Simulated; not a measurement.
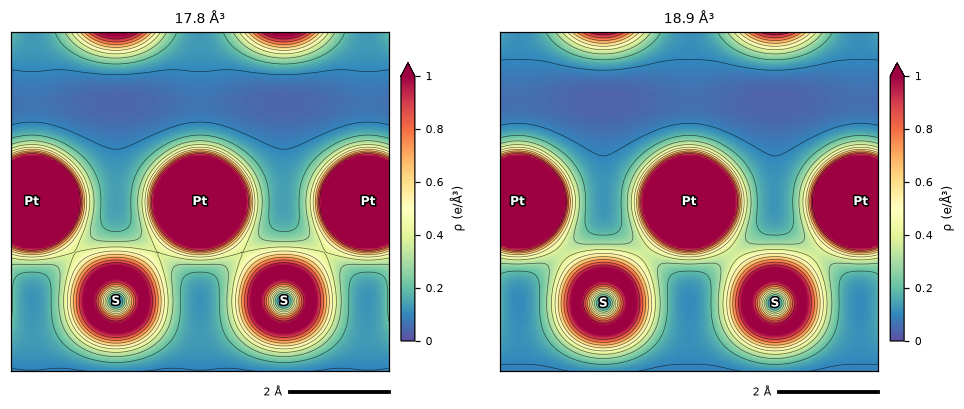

PtS. The valence pseudo-density of cells scaled evenly to different volumes (given per atom above each panel), on the (110) plane of each (indices in the axes of the cell below), at one length scale and on one colour scale.

A generated structure, not necessarily the stable one; built by placing these elements on a known structure type.

Theory: Kohn-Sham DFT of a periodic cell, PBE, built-in PAW.

The density is the valence pseudo-density of a PAW calculation; it isn't the true density close to the nuclei.

The largest cell:

```
Pt S
1.0
     3.55213    0.00000    0.00000
    -1.77607    3.07624    0.00000
     0.00000    0.00000    3.46670
Pt S
1 1
Direct
  0.00000 0.00000 0.00000
  0.66667 0.33333 0.50000
```

| volume (Å³/atom) | Pt–S contact in the plane (Å) | ρ at its midpoint (e/Å³) | pressure (GPa) | 
| --- | --- | --- | --- |
| 17.83 | 2.631 | 0.401 | −8.0 | 
| 18.20 | 2.650 | ? | ? | 
| 18.94 | 2.685 | 0.363 | −13.1 | 

> What values belong in the row with question marks?

Over the known rows ln ρ falls by 1.84 per Å of Pt–S distance (the line through the two), which gives 0.387 e/Å³ at 2.650 Å; the calculation gives 0.388 e/Å³. For the pressure, a straight line in volume between the neighbouring rows gives −9.7 GPa; the calculation gives −10.0, lower because pressure rises ever faster on compression.

Time and hardware: 3 timed runs behind this (PBE single point; inputs of 2 atoms) took 2.3 to 2.5 s of wall time each, on one thread of Intel Xeon at 2.3 GHz. Launch command: `dft run input.yaml --threads 1 --pin off --max-ram 3584MiB --backend cpu --events-out ev --progress --plain --runs-dir out`. The hosts were shared, so the times are rough. The program was a development build.
